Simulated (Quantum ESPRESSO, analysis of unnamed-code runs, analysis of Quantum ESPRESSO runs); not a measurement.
**Zn vacancy with two H in ZnO: local vibrational mode, PBE (Quantum ESPRESSO)**

Aim: the local vibrational mode of the Zn vacancy with two H in ZnO, to be set beside the measurement. Set-up: PBE, SSSP 1.3 efficiency PBE, 32-site cell, PBE lattice, k: the single point 1/4 1/4 1/4. The model is a cell of 32 host atoms with 1 Zn taken out and 2 H put in. The frequencies come from force constants among the defect atom and its neighbours, with the masses of the isotopes named. Other potentials or another program check that the number doesn't hang on one set of files.

What was measured. Upper O-H stretch: 3349.6 cm⁻¹ at 9 K, by FTIR absorption (quoted in “Hydrogen-related defects in hydrothermally grown ZnO studied by Fourier Transform Infrared Spectroscopy”, 2010, Halvard Haug, quoting earlier work (2003)). Lower O-H stretch: 3312.2 cm⁻¹ at 9 K, by FTIR absorption (quoted in “Hydrogen-related defects in hydrothermally grown ZnO studied by Fourier Transform Infrared Spectroscopy”, 2010, Halvard Haug, quoting earlier work (2003)).

Program: Quantum ESPRESSO 7.5. Level of theory: Quantum ESPRESSO plane-wave DFT, PBE, SSSP 1.3 efficiency PBE potentials; relaxation of all atoms of a defect supercell. Results are calculated unless marked as measured.

**1. Set-up**

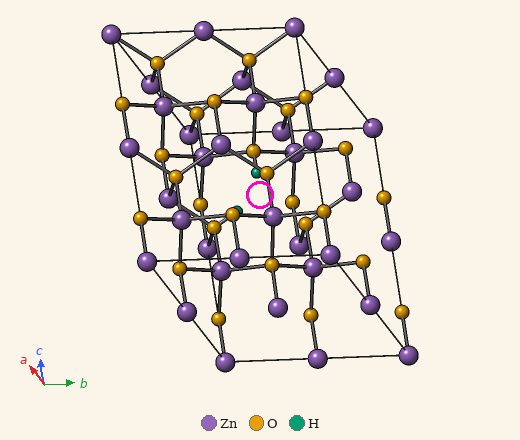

Start, viewed from a free direction; zinc purple, oxygen orange, hydrogen teal. A ring marks the centre wherever it is empty. Bonds to atoms that aren't drawn are left out. Some periodic images of atoms are drawn too.

The cell holds 33 atoms: 15 Zn, 16 O and 2 H. Its edges and angles: a = 6.565 Å, b = 6.565 Å, c = 10.579 Å, α = 90.0°, β = 90.0°, γ = 120.0°. It derives from ZnO (space group P6_3mc). Nearest the centre at fractional (0.333, 0.667, 0.500): H32 at 1.00 Å, H33 at 1.02 Å, O27 at 1.98 Å, O12 at 2.00 Å, O14 at 2.00 Å, O4 at 2.02 Å, Zn5 at 3.23 Å, Zn24 at 3.25 Å.

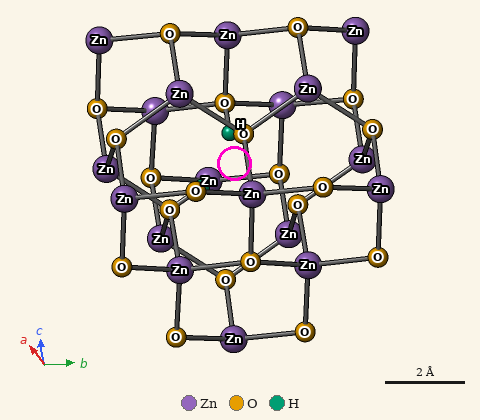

The atoms within 5 Å of the centre. A ring marks the centre wherever it is empty.

The host's primitive cell comes from a first run (Quantum ESPRESSO plane-wave DFT, PBE, SSSP 1.3 efficiency PBE potentials; relaxation of cell and atoms of a defect-free cell): vectors of 3.282, 3.282 and 5.290 Å. That is 12.34 Å³ an atom, 3.7 % over the diffraction cell's volume. The supercell is built on it.

**2. Relaxation, charge 0**

Every later number rests on the structure around the defect, so the atoms are relaxed at the host's lattice first.

pw.in reads:

```
&CONTROL
  calculation = 'relax'
  prefix = 'pwscf'
  outdir = './tmp'
  pseudo_dir = './pseudo'
  tprnfor = .true.
  disk_io = 'low'
  nstep = 70
  forc_conv_thr = 0.00039
  etot_conv_thr = 0.0001
/
&SYSTEM
  ibrav = 0
  nat = 33
  ntyp = 3
  ecutwfc = 60
  ecutrho = 480
  nbnd = 203
  occupations = 'smearing'
  smearing = 'fd'
  degauss = 0.00073499
  nosym = .true.
/
&ELECTRONS
  conv_thr = 3d-08
  electron_maxstep = 100
  mixing_beta = 0.5
/
&IONS
  ion_dynamics = 'bfgs'
/
ATOMIC_SPECIES
Zn    65.3800 Zn_pbe_v1.uspp.F.UPF
O     15.9990 O.pbe-n-kjpaw_psl.0.1.UPF
H      1.0080 H.pbe-rrkjus_psl.1.0.0.UPF
CELL_PARAMETERS angstrom
   6.5647396443    0.0000000000    0.0000000000
  -3.2823698221    5.6852313552    0.0000000000
   0.0000000000    0.0000000000   10.5792497629
ATOMIC_POSITIONS crystal
Zn     0.1650393028    0.3334927515    0.2482507188
Zn     0.3312345634    0.1679245617   -0.0006877817
O      0.3350590652    0.1671987886    0.1880562237
O      0.1640584564    0.3301885691    0.4391387022
Zn     0.1676353364    0.3349546561    0.7481393445
Zn     0.3307313512    0.1656785739    0.4985568235
O      0.3321376240    0.1673117170    0.6880888360
O      0.1666012374    0.3357904016    0.9386018563
Zn     0.1641411498    0.8332728572    0.2487300669
Zn     0.3339625672    0.6658235254    0.0015298802
O      0.3344243173    0.6701036986    0.1895870466
O      0.1636847434    0.8302671853    0.4399158311
Zn     0.1682203504    0.8328413202    0.7513165158
O      0.3366416261    0.6678796495    0.6891091915
O      0.1636946944    0.8310573057    0.9405755566
Zn     0.6667967729    0.3311583566    0.2510936556
Zn     0.8305339238    0.1636028925   -0.0006802612
O      0.8299036622    0.1646816194    0.1900766287
O      0.6660943032    0.3359625197    0.4392362282
Zn     0.6673781130    0.3307198555    0.7496323957
Zn     0.8302157802    0.1655600315    0.5006439331
O      0.8357576377    0.1661449095    0.6905387249
O      0.6634541890    0.3319399315    0.9404498449
Zn     0.6667867035    0.8304205549    0.2502226875
Zn     0.8319393597    0.6684320022   -0.0010092931
O      0.8326488818    0.6689766029    0.1905452913
O      0.6645536015    0.8326274321    0.4411864926
Zn     0.6657438965    0.8311570093    0.7512959732
Zn     0.8331554510    0.6655176317    0.4980444450
O      0.8299149838    0.6645550840    0.6893206036
O      0.6634662490    0.8328741088    0.9393521460
H      0.3368326328    0.6681114342    0.5941982966
H      0.2480614236    0.4975077345    0.4683751512
K_POINTS crystal
1
0.25 0.25 0.25 1.0
```

Launch:

```
OMP_NUM_THREADS=1 mpirun -n 4 pw.x -in pw.in > pw.out
```

The log of the run:

```text
This program is part of the open-source Quantum ESPRESSO suite
     for quantum simulation of materials; please cite
         "P. Giannozzi et al., J. Phys.:Condens. Matter 21 395502 (2009);
         "P. Giannozzi et al., J. Phys.:Condens. Matter 29 465901 (2017);
         "P. Giannozzi et al., J. Chem. Phys. 152 154105 (2020);
          URL
     in publications or presentations arising from this work. More details at

     file O.pbe-n-kjpaw_psl.0.1.UPF: wavefunction(s)  2P renormalized

     Subspace diagonalization in iterative solution of the eigenvalue problem:
     one sub-group per band group will be used
     scalapack distributed-memory algorithm (size of sub-group:  2*  2 procs)

     --------------------
     sticks:   dense  smooth     PW     G-vecs:    dense   smooth      PW
     Min        1272     634    168               118258    41784    5776
     Max        1273     636    169               118265    41789    5785
     Sum        5089    2539    673               473047   167145   23115

     Using Slab Decomposition

     bravais-lattice index     =            0
     lattice parameter (alat)  =      12.4056  a.u.
     unit-cell volume          =    2664.5086 (a.u.)^3
     number of atoms/cell      =           33
     number of atomic types    =            3
     number of electrons       =       398.00
     number of Kohn-Sham states=          203
     kinetic-energy cutoff     =      60.0000  Ry
     charge density cutoff     =     480.0000  Ry
     scf convergence threshold =      3.0E-08
     mixing beta               =       0.5000
     number of iterations used =            8  plain     mixing
     energy convergence thresh.=      1.0E-04
     force convergence thresh. =      3.9E-04
     Exchange-correlation= PBE
                           (   1   4   3   4   0   0   0)
     nstep                     =           70

     celldm(1)=  12.405560  celldm(2)=   0.000000  celldm(3)=   0.000000
     celldm(4)=   0.000000  celldm(5)=   0.000000  celldm(6)=   0.000000

     crystal axes: (cart. coord. in units of alat)
               a(1) = (   1.000000   0.000000   0.000000 )
               a(2) = (  -0.500000   0.866025   0.000000 )
               a(3) = (   0.000000   0.000000   1.611526 )

     reciprocal axes: (cart. coord. in units 2 pi/alat)
               b(1) = (  1.000000  0.577350 -0.000000 )
               b(2) = (  0.000000  1.154701  0.000000 )
               b(3) = (  0.000000 -0.000000  0.620530 )

     PseudoPot. # 1 for Zn read from file:
     Zn_pbe_v1.uspp.F.UPF
     Pseudo is Ultrasoft, Zval = 20.0
     Generated by new atomic code, or converted to UPF format
     Using radial grid of  943 points,  6 beta functions with:
                l(1) =   0
                l(2) =   0
                l(3) =   1
                l(4) =   1
                l(5) =   2
                l(6) =   2
     Q(r) pseudized with  8 coefficients,  rinner =    1.100   1.100   1.100
                                                       1.100   1.100

     PseudoPot. # 2 for O  read from file:
     O.pbe-n-kjpaw_psl.0.1.UPF
     Pseudo is Projector augmented-wave + core cor, Zval =  6.0
     Generated using "atomic" code by A. Dal Corso  v.5.0.99 svn rev. 10869
     Shape of augmentation charge: BESSEL
     Using radial grid of 1095 points,  4 beta functions with:
                l(1) =   0
                l(2) =   0
                l(3) =   1
                l(4) =   1
     Q(r) pseudized with 0 coefficients

     PseudoPot. # 3 for H  read from file:
     H.pbe-rrkjus_psl.1.0.0.UPF
     Pseudo is Ultrasoft, Zval =  1.0
     Generated using "atomic" code by A. Dal Corso  v.5.1
     Using radial grid of  929 points,  2 beta functions with:
                l(1) =   0
                l(2) =   0
     Q(r) pseudized with 0 coefficients

     atomic species   valence    mass     pseudopotential
     Zn               20.00    65.38000     Zn( 1.00)
     O                 6.00    15.99900     O ( 1.00)
     H                 1.00     1.00800     H ( 1.00)

     No symmetry found

   Cartesian axes

     site n.     atom                  positions (alat units)
         1        Zn     tau(   1) = (  -0.0017071   0.2888132   0.4000625  )
         2        Zn     tau(   2) = (   0.2472723   0.1454269  -0.0011084  )
         3        O      tau(   3) = (   0.2514597   0.1447984   0.3030575  )
         4        O      tau(   4) = (  -0.0010358   0.2859517   0.7076835  )
         5        Zn     tau(   5) = (   0.0001580   0.2900792   1.2056461  )
         6        Zn     tau(   6) = (   0.2478921   0.1434819   0.8034374  )
         7        O      tau(   7) = (   0.2484818   0.1448962   1.1088732  )
         8        O      tau(   8) = (  -0.0012940   0.2908030   1.5125815  )
         9        Zn     tau(   9) = (  -0.2524953   0.7216355   0.4008350  )
        10        Zn     tau(  10) = (   0.0010508   0.5766201   0.0024654  )
        11        O      tau(  11) = (  -0.0006275   0.5803268   0.3055245  )
        12        O      tau(  12) = (  -0.2514488   0.7190325   0.7089359  )
        13        Zn     tau(  13) = (  -0.2482003   0.7212617   1.2107662  )
        14        O      tau(  14) = (   0.0027018   0.5784007   1.1105175  )
        15        O      tau(  15) = (  -0.2518340   0.7197167   1.5157621  )
        16        Zn     tau(  16) = (   0.5012176   0.2867916   0.4046440  )
        17        Zn     tau(  17) = (   0.7487325   0.1416843  -0.0010963  )
        18        O      tau(  18) = (   0.7475629   0.1426185   0.3063135  )
        19        O      tau(  19) = (   0.4981130   0.2909521   0.7078407  )
        20        Zn     tau(  20) = (   0.5020182   0.2864118   1.2080522  )
        21        Zn     tau(  21) = (   0.7474358   0.1433792   0.8068008  )
        22        O      tau(  22) = (   0.7526852   0.1438857   1.1128212  )
        23        O      tau(  23) = (   0.4974842   0.2874684   1.5155595  )
        24        Zn     tau(  24) = (   0.2515764   0.7191653   0.4032404  )
        25        Zn     tau(  25) = (   0.4977234   0.5788791  -0.0016265  )
        26        O      tau(  26) = (   0.4981606   0.5793507   0.3070687  )
        27        O      tau(  27) = (   0.2482399   0.7210765   0.7109836  )
        28        Zn     tau(  28) = (   0.2501654   0.7198031   1.2107331  )
        29        Zn     tau(  29) = (   0.5003966   0.5763552   0.8026117  )
        30        O      tau(  30) = (   0.4976374   0.5755216   1.1108582  )
        31        O      tau(  31) = (   0.2470292   0.7212901   1.5137906  )
[...]
atom    7 type  2   force =     0.00019413   -0.00009147   -0.00011988
     atom    8 type  2   force =    -0.00010959    0.00002435   -0.00028594
     atom    9 type  1   force =     0.00011409   -0.00014193    0.00014040
     atom   10 type  1   force =    -0.00007052    0.00008714   -0.00023290
     atom   11 type  2   force =     0.00011627    0.00006748    0.00007964
     atom   12 type  2   force =    -0.00015840   -0.00028009    0.00000243
     atom   13 type  1   force =    -0.00008341    0.00015772    0.00002624
     atom   14 type  2   force =    -0.00020248    0.00000372   -0.00009483
     atom   15 type  2   force =    -0.00015724    0.00005679    0.00010625
     atom   16 type  1   force =    -0.00001494    0.00002897   -0.00022338
[...]
Total force =     0.001359     Total SCF correction =     0.000070
     Energy error            =      4.2E-06 Ry
     Gradient error          =      4.4E-04 Ry/Bohr

     number of scf cycles    =  30
     number of bfgs steps    =  29

     energy             old  =   -7593.4377456418 Ry
     energy             new  =   -7593.4377498623 Ry

     CASE: energy            _new < energy            _old

     new trust radius        =       0.0025136199 bohr
     new conv_thr            =       0.0000000003 Ry

ATOMIC_POSITIONS (crystal)
Zn               0.1585791306        0.3251488793        0.2396797578
Zn               0.3351101365        0.1642837787        0.0001722255
O                0.3281954763        0.1587238112        0.1892496034
O                0.1660163315        0.3252656717        0.4355348033
Zn               0.1645599746        0.3337384148        0.7479847033
Zn               0.3381078915        0.1471250562        0.4973573573
O                0.3358884647        0.1742401851        0.6890537416
O                0.1676651870        0.3338060812        0.9375064533
Zn               0.1612505115        0.8257073810        0.2587607385
Zn               0.3355100444        0.6666534412        0.0010863550
O                0.3268630322        0.6603540128        0.1889708183
O                0.1628877096        0.8249555550        0.4437652735
Zn               0.1582135556        0.8466933244        0.7515143098
O                0.3391776288        0.6807505880        0.6917495365
O                0.1665780418        0.8317800917        0.9389148946
Zn               0.6618004022        0.3322692453        0.2495623724
[...]
NEW-OLD atomic charge density approx. for the potential

     Check: negative core charge=   -0.000001

     Self-consistent Calculation

     iteration #  1     ecut=    60.00 Ry     beta= 0.50
     Davidson diagonalization with overlap
     ethr =  1.00E-06,  avg # of iterations =  3.0

     Threshold (ethr) on eigenvalues was too large:
     Diagonalizing with lowered threshold

     Davidson diagonalization with overlap
     ethr =  3.22E-10,  avg # of iterations =  5.0

     total energy              =   -7593.43775262 Ry
     estimated scf accuracy    <       0.00000196 Ry

     iteration #  2     ecut=    60.00 Ry     beta= 0.50
     Davidson diagonalization with overlap
     ethr =  4.92E-10,  avg # of iterations =  2.0

     total energy              =   -7593.43775285 Ry
     estimated scf accuracy    <       0.00000039 Ry

     iteration #  3     ecut=    60.00 Ry     beta= 0.50
     Davidson diagonalization with overlap
     ethr =  9.76E-11,  avg # of iterations =  3.0

     total energy              =   -7593.43775293 Ry
     estimated scf accuracy    <       0.00000011 Ry

     iteration #  4     ecut=    60.00 Ry     beta= 0.50
     Davidson diagonalization with overlap
     ethr =  2.76E-11,  avg # of iterations =  3.0

     total energy              =   -7593.43775295 Ry
     estimated scf accuracy    <       0.00000001 Ry

     iteration #  5     ecut=    60.00 Ry     beta= 0.50
     Davidson diagonalization with overlap
     ethr =  2.55E-12,  avg # of iterations =  3.0

     total energy              =   -7593.43775295 Ry
     estimated scf accuracy    <          2.5E-09 Ry

     iteration #  6     ecut=    60.00 Ry     beta= 0.50
     Davidson diagonalization with overlap
     ethr =  6.37E-13,  avg # of iterations =  3.0

     total energy              =   -7593.43775295 Ry
     estimated scf accuracy    <          3.3E-10 Ry

     iteration #  7     ecut=    60.00 Ry     beta= 0.50
     Davidson diagonalization with overlap
     ethr =  1.00E-13,  avg # of iterations =  4.0

     End of self-consistent calculation

          k = 0.2500 0.4330 0.1551 ( 20915 PWs)   bands (ev):

  -116.0403-115.9652-115.9552-115.7852-115.7677-115.7637-115.7621-115.7504
  -115.7198-115.6750-115.6266-115.6250-115.4737-115.4601-115.2336 -70.2631
[...]
3.3349   3.3397   3.3747   3.3846   3.4072   3.4226   3.4475   3.4700
     3.4895   3.5018   3.5532   3.5733   3.6270   3.6551   3.6964   3.7088
     3.7543   3.9212   3.9561   4.0171   4.0695   4.1586   4.2366   4.3095
     4.4137   4.5076   4.7153   4.7698   4.8233   4.8963   4.9905   5.0815
     5.2051   5.3143   5.4319   5.5721   5.6184   5.6788   5.7204   5.7435
     5.8544   5.9172   5.9468   6.0262   6.0984   6.1543   6.2271   6.2666
     6.3251   6.4012   6.5202   6.5609   6.6565   6.7137   6.7559   6.8280
     6.8871   6.9499   6.9811   7.0625   7.1427   7.3418   7.6059  10.6321
    11.5511  11.9633  12.0244

     the Fermi energy is     8.1161 ev

!    total energy              =   -7593.43775295 Ry
     estimated scf accuracy    <          4.3E-11 Ry
     smearing contrib. (-TS)   =       0.00000000 Ry
     internal energy E=F+TS    =   -7593.43775295 Ry

     The total energy is F=E-TS. E is the sum of the following terms:
     one-electron contribution =   -6356.43009971 Ry
     hartree contribution      =    3333.31786214 Ry
     xc contribution           =    -754.58503136 Ry
     ewald contribution        =   -3663.47417551 Ry
     one-center paw contrib.   =    -152.26630851 Ry

     convergence has been achieved in   7 iterations

     Forces acting on atoms (cartesian axes, Ry/au):

[...]
atom   26 type  2   force =    -0.00001027    0.00004060    0.00007153
     atom   27 type  2   force =     0.00033820   -0.00012680    0.00002346
     atom   28 type  1   force =     0.00004599    0.00016039   -0.00014309
     atom   29 type  1   force =     0.00009477   -0.00005372    0.00031296
     atom   30 type  2   force =     0.00007267   -0.00014622   -0.00013103
     atom   31 type  2   force =    -0.00012073    0.00004002   -0.00003860
     atom   32 type  3   force =    -0.00024468   -0.00000435    0.00028690
     atom   33 type  3   force =     0.00003097   -0.00008989   -0.00005232

     Total force =     0.001160     Total SCF correction =     0.000036
     Energy error            =      3.1E-06 Ry
     Gradient error          =      3.4E-04 Ry/Bohr

     bfgs converged in  31 scf cycles and  30 bfgs steps
     (criteria: energy <  1.0E-04 Ry, force <  3.9E-04 Ry/Bohr)

     End of BFGS Geometry Optimization

     Final energy             =   -7593.4377529484 Ry

     File ./tmp/pwscf.bfgs deleted, as requested
Begin final coordinates

ATOMIC_POSITIONS (crystal)
[...]
O                0.8290583312        0.6649570959        0.1908536579
O                0.6581708276        0.8243069058        0.4445972824
Zn               0.6822457573        0.8470976105        0.7509208952
Zn               0.8343515986        0.6690411916        0.4961890066
O                0.8325921442        0.6694436506        0.6909492629
O                0.6670018294        0.8322932689        0.9386581645
H                0.3499395593        0.7050393423        0.5993483343
H                0.2603565231        0.4964827318        0.4508688189
End final coordinates

=------------------------------------------------------------------------------=
   JOB DONE.
=------------------------------------------------------------------------------=
```

It took 25 min on 4 MPI ranks of Arm Neoverse V1, shared host; peak memory 2.5 GiB.

(Part 1 of 2 ends here.)

[Logs are printed without paths, hosts, clocks, repeated set-up lines and the standing remarks that a program may print on its own settings, such as how far it seeks lower states.]

[Hosts, paths, dates, database ids (printed as entryN), source tags and the programs' standing remarks are cut or masked in the printed files.]

[For some hosts the program warned that the k-mesh of the response run may be too coarse for force constants and the static dielectric constant; such warnings are not shown here.]
